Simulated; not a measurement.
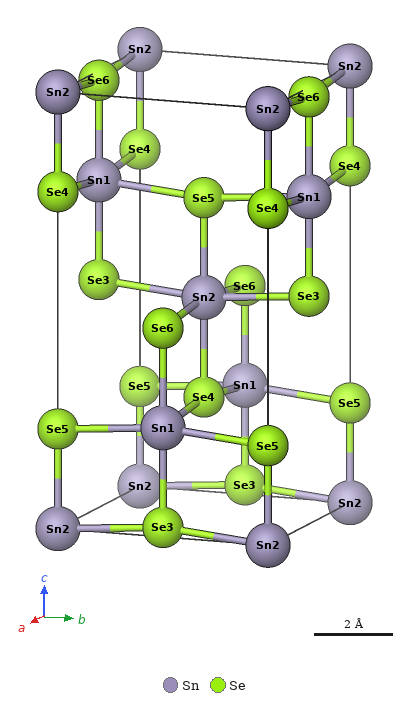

**Figure 1.** The structure as given in the input (ball-and-stick view of the cell 2 times as large as that of the calculation, set on its symmetry axes, seen slightly off an axis; atoms are numbered from 1 in the order of the input). An atom can appear more than once, as a periodic image. Near neighbours in the periodic cell (some may lie outside the picture): Sn has 6 Se at 2.62 to 2.91 Å; Se has 3 Sn at 2.62 to 2.91 Å.

**Single-point calculation, with input and output: SnSe2**

- system: SnSe2 (I4₁/amd, 6 atoms in the cell)
- method: DFT, PBE, plane waves, PAW, no spin polarisation

The structure was built on a prototype by a generator. The geometry comes from this level: PBE. It belongs to a series of runs on one base structure; here: volume +6%. Figures and captions count atoms from 1; the log counts them from 0 in places.

Input file
```yaml
crystal:
  lattice:
    - [-2.9028010389, 2.9028010389, 5.7383386915]
    - [2.9028010389, -2.9028010389, 5.7383386915]
    - [2.9028010389, 2.9028010389, -5.7383386915]
  atoms:
    - { symbol: Sn, position: [0.75, 0.25, 0.5] }
    - { symbol: Sn, position: [0.0, 0.0, 0.0] }
    - { symbol: Se, position: [0.5217810931, 0.0217810931, 0.5] }
    - { symbol: Se, position: [0.7717810931, 0.7717810931, 0.0] }
    - { symbol: Se, position: [0.2282189069, 0.2282189069, 0.0] }
    - { symbol: Se, position: [0.9782189069, 0.4782189069, 0.5] }
kpoints:
  mp_grid: { grid: [6, 6, 6] }
hamiltonian:
  xc: pbe
scf:
  occupations: { method: fixed }
  n_extra_bands: 5
output:
  forces: true
  stress: true
  eigenvalues: true
```

Run as:
```bash
dft run input.yaml --threads 2 --pin off --max-ram 3686MiB --backend cpu --events-out ev --progress --plain --runs-dir out
```

The program's output
```
scf.n_extra_bands = 5 over 46 filled bands (N_el = 92.0): the run solves 51 bands
Engine: dft, aarch64-unknown-linux-gnu
Pseudopotentials: kind: paw
Pseudopotential: Sn, paw, valence charge 14, recommended cutoff 420 eV (normal), Sn.paw
Pseudopotential: Se, paw, valence charge 16, recommended cutoff 420 eV (normal), Se.paw
Functional definition: PBE
  parameter kappa = 0.804
  parameter beta = 0.06672455060314922
  exchange = pbe_x(kappa = kappa, mu = beta*pi^2/3)
  correlation = pbe_c(beta = beta)
Crystal: 6 atoms, lattice volume = 193.411 Å³
Basis set: ecut = 420 eV, 3795 PW (Γ), exchange–correlation on 96×96×96 points (8 copies of the dense FFT grid, shifted against one another)
Bands: 51, of which v1, the nominal top of the filled ones, is band 46 counted from 1 (45 counted from 0)
Symmetry: 16 space group operations
Space group: I41/amd (ITA 141), of the structure as read, at distance tolerance 5.8e-5 Å
k-points: 30 of 216
Non-local potential: Sn, projectors of the file, l = 0: 2, l = 1: 2, l = 2: 2, l = 3: 2
Non-local potential: Se, projectors of the file, l = 0: 2, l = 1: 2, l = 2: 3, l = 3: 1
PAW form: soft (Blöchl's): semilocal exchange-correlation on the pseudo side does not see the compensation charge
PAW one-centre angular grid: Sn, 590 points (default); XC on 64 Gauss nodes
PAW one-centre angular grid: Se, 590 points (default); XC on 64 Gauss nodes
Initial density: superposition of atomic densities (neutral atoms: chi_scale 0, normalization atom), corrected by the library's trained network
Initial wavefunctions: pseudopotential atomic-orbital guess
Functional: x = pbe(κ = 0.804, μ = 0.2195149727645171), c = pbe(β = 0.06672455060314922)
SCF iter   1: F=—  HF=-33925.424043 eV  |F-HF|=—  |Δ(HF+E_count)|=         —  Δρ=3.51e-3  dr2=2.88e-2  ethr=1.77e-3  ⟨swp⟩=5.0  Hψ=5036  notcnv=0  defer=90
preconditioner: auto → Resta (q_TF=auto, 2.411 Å⁻¹)  ε∞=4.9  [insulator: Δε(μ)=0.153 eV  Ē_g=7.648 eV  n_scr=36 (ndim 8)  ℏωp=15.1 eV  f_vac=0.179  ε∞_Penn≈4.9]
SCF iter   2: F=—  HF=-33925.416151 eV  |F-HF|=—  |Δ(HF+E_count)|=   7.89e-3  Δρ=1.89e-3  dr2=9.13e-3  ethr=3.13e-5  ⟨swp⟩=2.0  Hψ=1983  notcnv=0  defer=90
SCF iter   3: F=—  HF=-33925.413708 eV  |F-HF|=—  |Δ(HF+E_count)|=   2.44e-3  Δρ=4.24e-4  dr2=3.66e-4  ethr=9.92e-6  ⟨swp⟩=2.9  Hψ=2308  notcnv=0  defer=90
SCF iter   4: F=—  HF=-33925.413619 eV  |F-HF|=—  |Δ(HF+E_count)|=   8.91e-5  Δρ=1.52e-4  dr2=8.83e-5  ethr=3.98e-7  ⟨swp⟩=2.3  Hψ=2534  notcnv=0  defer=90
SCF iter   5: F=—  HF=-33925.413642 eV  |F-HF|=—  |Δ(HF+E_count)|=   2.27e-5  Δρ=6.01e-5  dr2=1.13e-5  ethr=9.60e-8  ⟨swp⟩=2.0  Hψ=1975  notcnv=0  defer=49
SCF iter   6: F=—  HF=-33925.413655 eV  |F-HF|=—  |Δ(HF+E_count)|=   1.31e-5  Δρ=1.57e-5  dr2=7.41e-7  ethr=1.23e-8  ⟨swp⟩=2.0  Hψ=1980  notcnv=0  defer=56
SCF iter   7: F=—  HF=-33925.413656 eV  |F-HF|=—  |Δ(HF+E_count)|=   1.48e-6  Δρ=7.75e-6  dr2=1.96e-7  ethr=1.09e-10  ⟨swp⟩=11.3  Hψ=8054  notcnv=0
SCF iter   8: F=-33925.413657 eV  HF=-33925.413657 eV  |F-HF|=4.33e-8  |Δ(HF+E_count)|=   2.47e-7  Δρ=3.75e-6  dr2=3.05e-8  ethr=1.09e-10  ⟨swp⟩=5.6  Hψ=6296  notcnv=0
SCF 1 converged in 8 iterations: F = -33925.413657 eV  dr2 = 3.05e-8
  greatest PAW one-centre occupation: 1.000 electrons in one spin orbital (limit 2), on the Se atom at site 5 (counted from 0), in its partial waves of l = 2
```

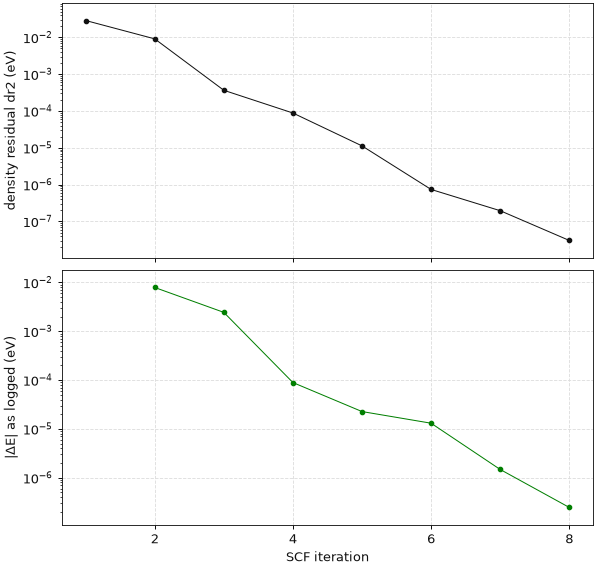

**Figure 2.** Convergence of the self-consistent field: density residual dr2 and size of the energy change against the SCF iteration. The residual falls at every step.

```
SCF converged after 8 iterations
Free energy (F): -33925.413657 eV
Harris-Foulkes:  -33925.413657 eV  (|F-HF|=4.33e-8)
Internal energy: -33925.413657 eV  (E = F + TS)
E sigma→0 (E₀):  -33925.413657 eV
Fermi energy:    5.347222 eV
--- Per-component energies (eV) ---
  E_band       = -1973.993328
  E_kinetic    = 839.648525
  E_local      = -13554.317874  (includes V_loc(G=0)·N_el)
  E_nonlocal   = -2445.182377
  E_hartree    = 6804.229614
  E_xc         = -1175.487881
  E_vxc        = -576.584283  (∫ρ·V_xc dr)
  E_paw        = -15924.791363  (= ΣΔE_a)
  E_vpaw       = 153.985823  (= ΣTr[D̂ρ^β])
  E_aug_tail   = -0.002329  (compensation charges beyond the density's cutoff)
  E_ewald      = -8469.509971
  E_smearing   = -0.000000  (= −TS)
  E_closure    = 0.000000  (closes the sum)
  Σ components = -33925.413657   (vs F -33925.413657, Δ=0.00e0)
--- Forces (eV/Å), atoms counted from 1 ---
  atom   1  Sn     0.00000000    -0.00000000     0.00000000
  atom   2  Sn    -0.00000000    -0.00000000     0.00000000
  atom   3  Se     0.00000000     0.00000000     0.34454697
  atom   4  Se     0.00000000     0.00000000     0.34454697
  atom   5  Se    -0.00000000     0.00000000    -0.34454697
  atom   6  Se     0.00000000     0.00000000    -0.34454697
  max |Σ_I F_I| component: 5.55e-17 eV/Å
--- Stress (GPa, compression-positive) ---
       -1.912119      -0.000000      -0.000000
       -0.000000      -1.912119      -0.000000
        0.000000       0.000000      -3.564347
  P = ⅓ Tr σ = -2.4629 GPa (-24.629 kbar)
--- Band table (eV; the first three rows and the last of 30) ---
  k-point 0: bands = ["-41.6563", "-41.6561", "-41.6561", "-41.6560", "-41.6459", "-41.6459", "-41.6453", "-41.6453", "-41.5085", "-41.5085", "-41.5085", "-41.5085", "-41.4367", "-41.4365", "-41.4364", "-41.4364", "-41.4100", "-41.4100", "-41.4098", "-41.4097", "-16.2879", "-16.2809", "-16.2608", "-16.2578", "-16.2525", "-16.2297", "-16.1997", "-16.1997", "-16.1838", "-16.1838", "-7.8092", "-6.5291", "-6.3107", "-6.0946", "-1.4852", "0.4776", "1.2947", "1.3156", "1.3156", "2.2653", "2.2653", "3.8554", "4.7231", "4.7231", "5.2071", "5.2071", "5.4422", "6.2580", "10.3355", "10.6143", "11.1360"]
  k-point 1: bands = ["-41.6563", "-41.6561", "-41.6561", "-41.6560", "-41.6459", "-41.6459", "-41.6454", "-41.6454", "-41.5085", "-41.5085", "-41.5085", "-41.5085", "-41.4366", "-41.4365", "-41.4364", "-41.4364", "-41.4100", "-41.4100", "-41.4098", "-41.4097", "-16.2864", "-16.2804", "-16.2585", "-16.2575", "-16.2530", "-16.2316", "-16.1986", "-16.1986", "-16.1848", "-16.1848", "-7.6759", "-6.5785", "-6.3969", "-6.1421", "-1.8368", "-0.2351", "1.3617", "1.7263", "2.0117", "2.7703", "3.0647", "3.6311", "4.3349", "4.4553", "4.8741", "5.2123", "6.1129", "6.2883", "9.9612", "10.2492", "10.2919"]
  k-point 2: bands = ["-41.6562", "-41.6561", "-41.6561", "-41.6560", "-41.6458", "-41.6458", "-41.6455", "-41.6455", "-41.5085", "-41.5085", "-41.5085", "-41.5085", "-41.4366", "-41.4365", "-41.4365", "-41.4364", "-41.4099", "-41.4099", "-41.4098", "-41.4098", "-16.2832", "-16.2797", "-16.2569", "-16.2542", "-16.2525", "-16.2370", "-16.1954", "-16.1954", "-16.1875", "-16.1874", "-7.3060", "-6.6646", "-6.5674", "-6.3615", "-2.1696", "-1.2305", "1.7030", "2.7539", "3.1021", "3.1740", "3.4803", "3.9540", "3.9809", "4.5121", "5.0724", "5.2290", "6.3325", "6.8489", "8.2555", "8.4681", "9.0542"]
  k-point 29: bands = ["-41.6562", "-41.6562", "-41.6560", "-41.6560", "-41.6459", "-41.6459", "-41.6453", "-41.6453", "-41.5086", "-41.5086", "-41.5085", "-41.5085", "-41.4366", "-41.4366", "-41.4364", "-41.4364", "-41.4100", "-41.4100", "-41.4097", "-41.4097", "-16.2910", "-16.2910", "-16.2551", "-16.2551", "-16.2384", "-16.2384", "-16.2024", "-16.2024", "-16.1811", "-16.1811", "-7.2763", "-7.2763", "-6.1943", "-6.1943", "-0.4014", "-0.4014", "0.9350", "0.9350", "2.5012", "2.5012", "3.0375", "3.0375", "4.6564", "4.6564", "5.0177", "5.0177", "5.6086", "5.6086", "10.7720", "10.7720", "10.7952"]
```

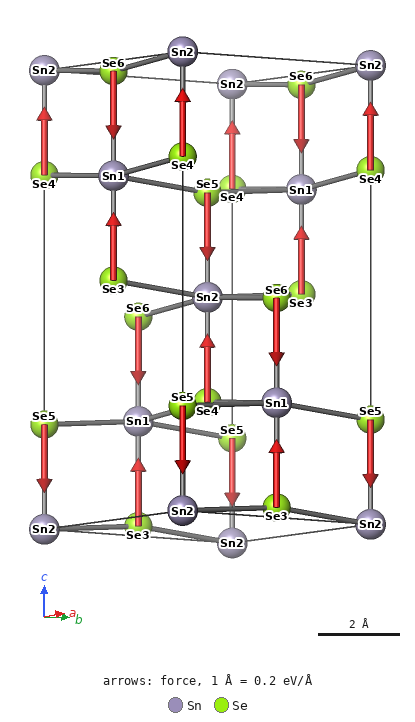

**Figure 3.** Forces on the atoms as red arrows (ball-and-stick view of the cell 2 times as large as that of the calculation, set on its symmetry axes, seen at an oblique angle; atoms are numbered from 1 in the order of the input). The largest act on all 4 Se atoms (0.34 eV/Å). The geometry is not a stationary point of this energy.

Key numbers

```json
{"quantity": "outcome", "value": "converged"}
{"quantity": "space group (tolerance 0.01 Å)", "value": "I4₁/amd (141)"}
{"quantity": "electrons treated", "value": "92"}
{"quantity": "free energy", "value": "−33925.4137 eV"}
{"quantity": "Fermi energy", "value": "5.347 eV"}
{"quantity": "gap on the k-point mesh", "value": "0.10 eV"}
{"quantity": "pressure", "value": "−2.46 GPa"}
{"quantity": "largest force (length of the vector)", "value": "0.345 eV/Å"}
{"quantity": "hardware", "value": "2 threads of Arm Neoverse V1, 24 GiB of memory available, shared host"}
{"quantity": "wall time", "value": "12 s (CPU time 24 s)"}
{"quantity": "peak memory", "value": "0.57 GiB"}
```
